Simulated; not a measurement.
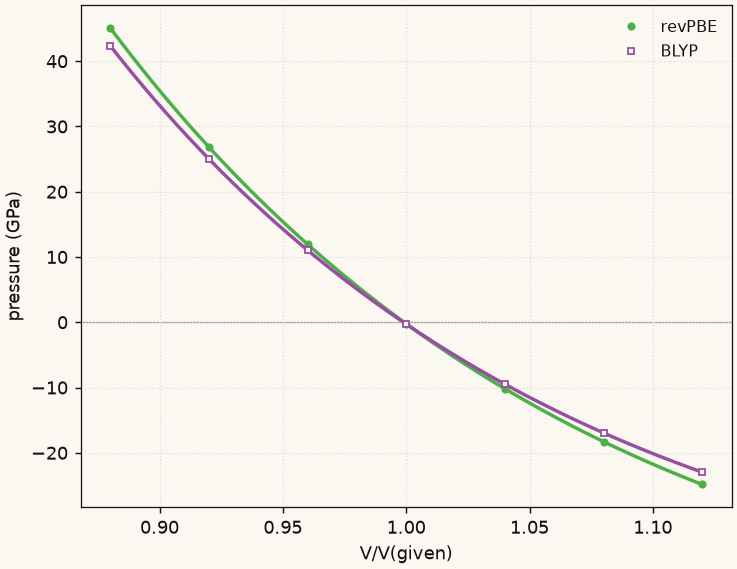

Caption: Pressure against V/V(given), with one curve for each functional, for W (space group Fm-3m).

V(given) differs: revPBE 16.61 Å³/atom, BLYP 17.02 Å³/atom.

The fitted equilibrium volumes, smallest first, are revPBE 16.58, BLYP 16.98 Å³/atom. The fitted bulk moduli, smallest first, are BLYP 257, revPBE 276 GPa. For revPBE, the pressure falls from 45.10 GPa at V/V(given) 0.88 to −24.86 GPa at 1.12, and changes sign near 1.00. For BLYP, the pressure falls from 42.36 GPa at V/V(given) 0.88 to −22.97 GPa at 1.12, and changes sign near 1.00.

Computed with an electronic-structure code: plane-wave DFT, scalar-relativistic PAW made under PBE with cores redone for the functional, no dispersion; the given relaxed cell is scaled uniformly, energy at zero smearing counts from the unscaled cell, pressure at the given Fermi-Dirac smearing is positive in compression. All runs: no spin polarisation.

- wave cutoff: 420 eV
- smearing width: 0.1 eV
- k mesh: 15×15×15

Wall-clock times: revPBE equation of state (7 runs), 0.54 to 0.96 s each on 2 threads of Intel Xeon 6975P-C (Granite Rapids); BLYP equation of state (7 runs), 0.84 to 1.4 s each on 2 threads of Arm Neoverse V1. Each time covers all that its run computed. The hosts were shared, and the program was a development build.
